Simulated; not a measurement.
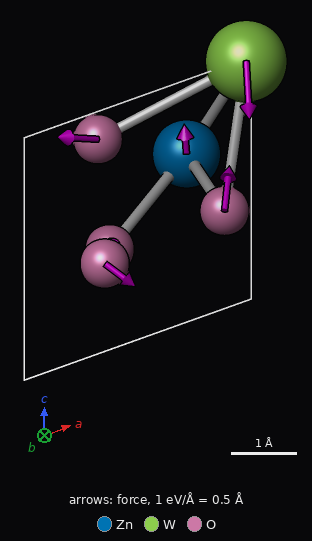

Starting geometry of solid ZnWO4 (built on the NdInCu4-216 type type) with the computed forces as purple arrows. Style: ball-and-stick. Shown: the cell of the calculation, reduced to other axes, along the b axis. Lengths and directions refer to the drawn axes.

Case: shaken.

Method: DFT, PBEsol, plane waves, PAW.

Input file:
```yaml
crystal:
  lattice:
    - [-0.0281246696, 3.0315360172, 3.0346392636]
    - [2.9993114983, -0.0346976877, 3.0412122817]
    - [2.9836147031, 3.0224122402, -0.0190008925]
  atoms:
    - { symbol: Zn, position: [0.3060674711, 0.1807227287, 0.284981529] }
    - { symbol: W, position: [0.0118206526, -0.0019830045, 0.0223172684] }
    - { symbol: O, position: [0.6376011571, 0.6138502874, 0.6452115497] }
    - { symbol: O, position: [0.596697353, 0.6164567914, 0.1178329087] }
    - { symbol: O, position: [0.5858601616, 0.1716691671, 0.6232274055] }
    - { symbol: O, position: [0.114442969, 0.6164854257, 0.6754272485] }
kpoints:
  mp_grid: { grid: [6, 6, 6] }
hamiltonian:
  xc: pbesol
scf:
  occupations: { method: fermi_dirac, width: 0.05 }
relax:
  f_tol: 0.01
  cell: {}
  max_steps: 120
```

Command:
```bash
dft run input.yaml --threads 2 --pin off --max-ram 2211MiB --backend cpu --events-out ev --progress --plain --runs-dir out
```

### What follows when this structure is relaxed?

It isn't relaxed: the largest force vector, on W2, is 2.01 eV/Å. The final displacements follow the starting forces only in part (cosine between the two patterns 0.61). The largest move relative to the cell is that of O6, 2.09 Å roughly along [−3 1 1]. By element the largest moves are O 2.09 Å, W 1.40 Å, Zn 0.49 Å. The drawn cell changes as follows: a 4.247 → 6.336 Å (+49.2 %), b 4.272 → 4.726 Å (+10.6 %), c 4.290 → 5.629 Å (+31.2 %), α 60.4° → 32.9°, β 60.3° → 55.8°, γ 61.0° → 48.0°; the volume changes by +22.0 %. Some distances before and after: W2–O6 2.582 → 6.118 Å, W2–O4 2.739 → 6.040 Å, W2–O5 4.140 → 2.231 Å, Zn1–O6 2.443 → 4.252 Å. New near contacts form: W2–O5 (another periodic image) (4.14 → 2.23 Å), Zn1–O3 (2.67 → 2.05 Å), Zn1–O5 (another periodic image) (3.56 → 2.20 Å), Zn1–O6 (3.67 → 2.02 Å). Near contacts open: W2–O3 (2.54 → 3.78 Å), W2–O4 (2.74 → 6.04 Å), W2–O5 (2.51 → 4.26 Å), W2–O5 (2.70 → 4.26 Å). Among the angles between lasting bonds that change: O4–W2–O5 95.7° → 169.6°, O3–W2–O4 147.2° → 97.6°, Zn1–O3–W2 178.6° → 142.7°. The space group (tolerance 0.01 Å) goes from P1 (No. 1) to Cmm2 (No. 35). The energy falls by 2908 meV per atom in 50 accepted moves (59 points after the start). The largest force component goes from 1.5 to 0.0045 eV/Å. The pressure goes from 5.06 to 0.01 GPa. The line search rejected the trial steps at points 35, 38, 41, 47 of the run, counted from 0. At 5 points the geometry stayed and the basis and grid were re-selected for the new cell (energy shift of 147 meV per atom at most each time).

Timing: the PBEsol relaxation behind this (6 atoms in its input) needed 11 min (wall time) on 2 threads of Arm Neoverse V2, with a peak memory of 0.51 GiB. The host was shared, so the time is rough. The program was a development build.
